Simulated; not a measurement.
Consider Zn2SnO4.

The calculation's input:

```
crystal:
  lattice:
    - [-3.0127760462, 3.1254571995, 4.3554592508]
    - [3.0127760462, -3.1254571995, 4.3554592508]
    - [3.0127760462, 3.1254571995, -4.3554592508]
  atoms:
    - { symbol: Zn, position: [0.3918775063, 0.1418775063, 0.25] }
    - { symbol: Zn, position: [0.6081224937, 0.8581224937, 0.75] }
    - { symbol: Zn, position: [0.0, 0.5, 0.0] }
    - { symbol: Zn, position: [0.0, 0.0, 0.5] }
    - { symbol: Sn, position: [0.0, 0.5, 0.5] }
    - { symbol: Sn, position: [0.5, 0.5, 0.0] }
    - { symbol: O, position: [0.2482731771, 0.2656055118, 0.9826676653] }
    - { symbol: O, position: [0.7829378465, 0.2656055118, 0.5173323347] }
    - { symbol: O, position: [0.2494259358, 0.2659733505, 0.5165474146] }
    - { symbol: O, position: [0.2494259358, 0.7328785212, 0.9834525854] }
    - { symbol: O, position: [0.2170621535, 0.7343944882, 0.4826676653] }
    - { symbol: O, position: [0.7517268229, 0.7343944882, 0.0173323347] }
    - { symbol: O, position: [0.7505740642, 0.2671214788, 0.0165474146] }
    - { symbol: O, position: [0.7505740642, 0.7340266495, 0.4834525854] }
basis:
  ecutwfc: 420
kpoints:
  mp_grid: { grid: [6, 6, 6] }
hamiltonian:
  xc: pbe
scf:
  occupations: { method: gaussian, width: 0.02 }
output:
  forces: true
  stress: true
  eigenvalues: true
  write_density: true
  write_potential: true
  elf: true
  volumetric_format: npy
relax:
  adjacent_minimum: "off"
  f_tol: 0.01
  max_steps: 30
  cell: { stress_tol: 0.1, fix: [volume] }
```

Run with:

```sh
dft run input.yaml --threads 1 --pin off --max-ram 2560MiB --backend cpu --events-out ev --progress --plain --runs-dir out
```

Below, planes, directions and counts refer to the conventional cell (a = 6.01 Å, b = 6.26 Å, c = 8.71 Å, α = 90.00°, β = 90.00°, γ = 90.00°).

The fields are those of the run's last geometry, not of the input's.

Space group Imma; a generated structure, not necessarily the stable one; changed on purpose from its base cell (volume × 0.97, shape and atoms relaxed); computed pressure about 5 GPa in this cell.

Method: DFT PBE, scalar-relativistic, plane waves, PAW.

What can the converged valence pseudo-density and electron localisation function tell about the bonding?

Sn–O (2.05 Å): the density is about 0.69 e/Å³ at the midpoint; the ELF peaks at about 0.80 in the valence shell of O, 0.6 Å from its nucleus, and is about 0.25 at the midpoint; no shared electron pair shows on this line.
Zn–O (2.10 Å): the density is about 0.45 e/Å³ at the midpoint; the ELF peaks at about 0.85 in the valence shell of O, 0.6 Å from its nucleus, and is about 0.20 at the midpoint: no shared electron pair shows on this line.
Sn–O (2.11 Å): ρ at the midpoint is about 0.61 e/Å³; the ELF peaks at about 0.80 in the valence shell of O, 0.6 Å from its nucleus, and is about 0.25 at the midpoint (no shared electron pair shows on this line).
Zn–O (2.17 Å): ρ at the midpoint is about 0.39 e/Å³; the ELF peaks at about 0.85 in the valence shell of O, 0.6 Å from its nucleus, and is about 0.15 at the midpoint; no localised pair shows between them.

Metal or insulator at this level of theory?

It is gapped, with a Kohn–Sham gap of 0.97 eV at the computed k-points (the band edges may lie off the mesh, which would make the gap smaller).

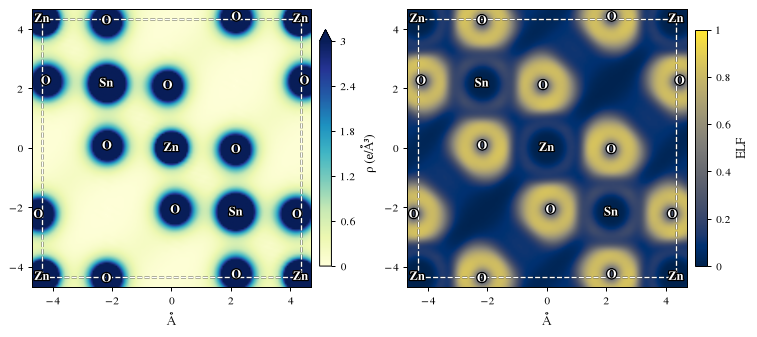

Computed valence pseudo-density and electron localisation function on the (11̄0) plane of the conventional cell, in this order. 

Core electrons are frozen (PAW), and the valence fields are smoothed inside the atomic spheres.

The PBE fixed-volume relaxation behind this (14 atoms in its input) took 4.5 min (wall time) on one thread of Intel Xeon at 2.5 GHz (Skylake/Cascade Lake), with a peak memory of 0.77 GiB. The host was shared, so the time is rough. The program was a development build.
